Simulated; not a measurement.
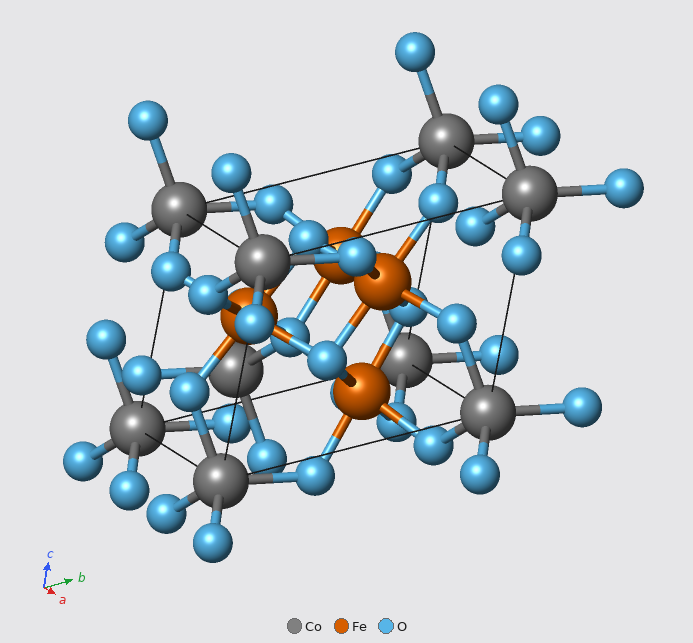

Shown here is a ball-and-stick view of the crystal, taken slightly off an axis. One simulation cell is framed, with atoms on its boundary repeated. Some atoms of the next cells are drawn as well.

```
CELL_PARAMETERS angstrom
0.00000 3.99345 3.99345
3.99345 0.00000 3.99345
3.99345 3.99345 0.00000
ATOMIC_POSITIONS crystal
Co 0.00000 0.00000 0.00000
Co 0.25000 0.25000 0.25000
Fe 0.62500 0.62500 0.62500
Fe 0.12500 0.62500 0.62500
Fe 0.62500 0.62500 0.12500
Fe 0.62500 0.12500 0.62500
O 0.38900 0.38900 0.38900
O 0.41700 0.86100 0.86100
O 0.38900 0.38900 0.83300
O 0.86100 0.41700 0.86100
O 0.83300 0.38900 0.38900
O 0.86100 0.86100 0.86100
O 0.38900 0.83300 0.38900
O 0.86100 0.86100 0.41700
```

Run with DFT, PAW plane waves, PBE+U and these settings: 420 eV cutoff, Brillouin-zone sampling on a 5×5×5 mesh, Fermi-Dirac smearing of 0.1 eV, U_eff = 6.73 eV on Co d, collinear spins. The state is ferrimagnetic. The pressure of the cell is 21 GPa.

### How charged are the atoms, by the Bader scheme?

Fe +1.47 e; Co +1.34 e; O -1.07 e.

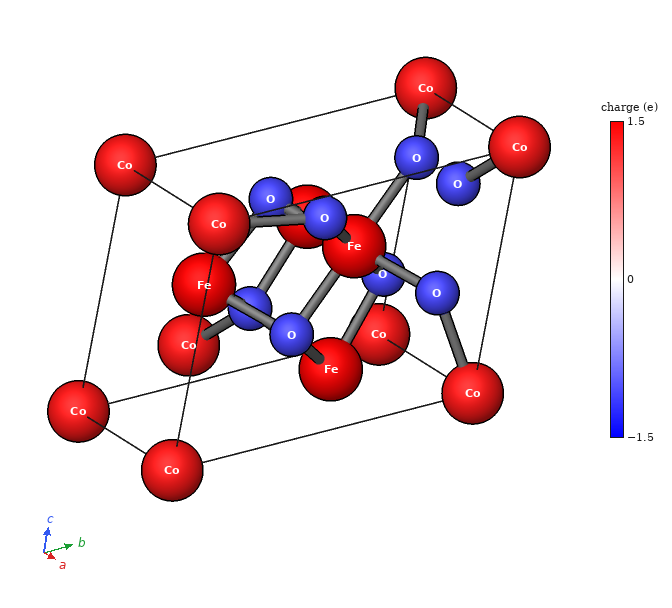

The atoms coloured by those charges.

About the cell: it is a generated cell, made by putting these elements into a known structure type (the compound may or may not exist in this form), and it is unrelaxed. An electronic-structure calculation with the program was run on it.

At this level of theory the cell isn't at rest (compressed, at 21 GPa), so its distances can differ from those at equilibrium, the more so the softer the solid, and its magnetic state may change on relaxation.

Cost: the run behind this (14 atoms in its input) took 82 s of wall time on 2 threads of Intel Xeon Platinum 8488C (Sapphire Rapids), with a peak memory of 1.5 GiB. Launch command: `dft run input.yaml --threads 2 --pin off --max-ram 5120MiB --backend cpu --events-out ev --progress --plain --runs-dir out`. The host was shared, and the program was a development build.
